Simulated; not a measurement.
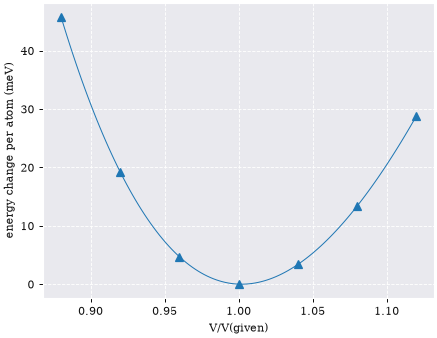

The picture above shows the energy change per atom against V/V(given).

Method: plane-wave DFT, scalar-relativistic PAW made under PBE with cores redone for the functional, no dispersion; the given relaxed cell is scaled uniformly, energy at zero smearing counts from the unscaled cell, pressure at the given Fermi-Dirac smearing is positive in compression. Level: revPBE, no spin polarisation.

For which of these solids was it computed?
A. Mn, Pm-3m (No. 221), 12.1 Å³/atom
B. Si, P6/mmm (No. 191), 15.0 Å³/atom
C. Mg, P6_3/mmc (No. 194), 23.6 Å³/atom

Answer. C, Mg: energy change per atom from 0.00 meV to 45.83 meV, V0 23.67 Å³/atom, B0 33.8 GPa. The others give: Si, energy change per atom from 0.00 meV to 76.98 meV, V0 14.93 Å³/atom, B0 92.9 GPa; Mn, energy change per atom from 0 meV to 130 meV, V0 12.09 Å³/atom, B0 202 GPa.

For Mn, limits of the calculation: held non-magnetic: a magnetic state may lie lower.

Cost: 21 timed runs behind this (revPBE equation of state) took 0.65 to 3.6 s of wall time each (median 1.4 s), on 2 threads of Arm Neoverse V1 or Arm Neoverse V2 (where recorded). Some hosts were shared with other jobs. The program was a development build.
